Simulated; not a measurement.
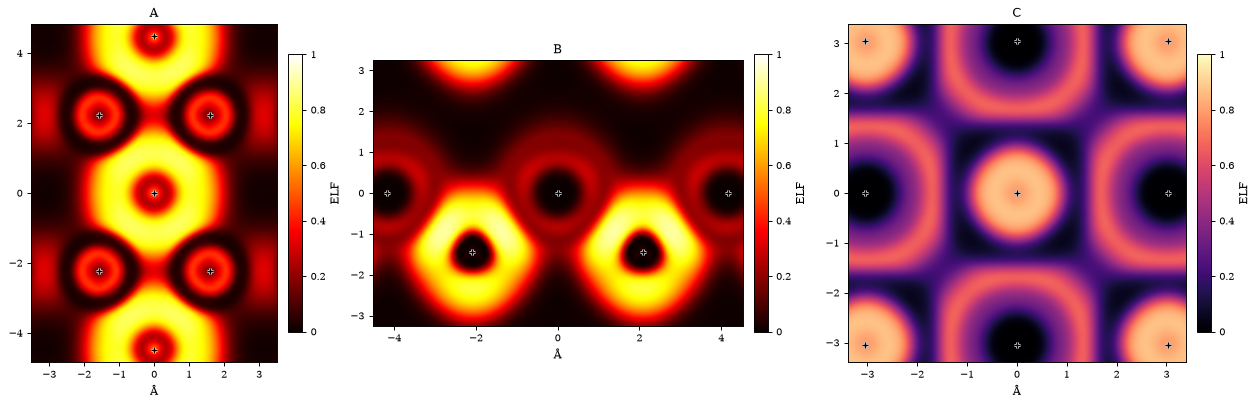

The electron localisation function of 3 systems, each on a plane through atoms (crosses mark nuclei in the plane).

Method: DFT, HSE06, plane waves, PAW.

System 1: Mg2Si, the (110) plane of the conventional cell. Space group Fm-3m; started from the antifluorite prototype, which need not be the ambient phase.

```xyz
12
Lattice="6.3379 0.0000 0.0000 0.0000 6.3379 0.0000 0.0000 0.0000 6.3379" Properties=species:S:1:pos:R:3 pbc="T T T"
Si    0.0000    0.0000    0.0000
Si    3.1690    3.1690    0.0000
Si    3.1690    0.0000    3.1690
Si    0.0000    3.1690    3.1690
Mg    1.5845    1.5845    1.5845
Mg    4.7534    4.7534    1.5845
Mg    4.7534    1.5845    4.7534
Mg    1.5845    4.7534    4.7534
Mg    4.7534    1.5845    1.5845
Mg    1.5845    4.7534    1.5845
Mg    1.5845    1.5845    4.7534
Mg    4.7534    4.7534    4.7534
```

System 2: LuSb, the (001) plane of the conventional cell. Space group Fm-3m; started from the rocksalt prototype, which need not be the ambient phase.

System 3: InP, the (010) plane of the conventional cell. Space group I-4m2; started from the zincblende prototype, which need not be the ambient phase; changed on purpose from its base cell (uniaxial z strain -2.0%).

Which map belongs to which system?

Panel A is system 1, Mg2Si: the plane holds Si and Mg. Mg–Si (2.74 Å): the ELF peaks at about 0.85 in the valence shell of Si, 1.1 Å from its nucleus, and is about 0.80 at the midpoint. Panel B is system 3, InP: the plane holds In and P. In–P (2.54 Å): the ELF peaks at about 0.90 in the valence shell of P, 0.9 Å from its nucleus, and is about 0.55 at the midpoint. Panel C is system 2, LuSb: the plane holds Lu and Sb. Lu–Sb (3.04 Å): the ELF peaks at about 0.65 in the valence shell of Sb, 1.3 Å from its nucleus, and is about 0.50 at the midpoint.

Timing: 3 timed runs behind this (HSE06 single point; inputs of 2 to 3 atoms) needed 4.3 to 72 s of wall time each, on 2 to 4 threads of Arm Neoverse V1 or Arm Neoverse V2. Launch command of the longest: `dft run input.yaml --threads 2 --pin off --max-ram 2211MiB --backend cpu --events-out ev --progress --plain --runs-dir out`. The hosts were shared with other jobs. The program was a development build.
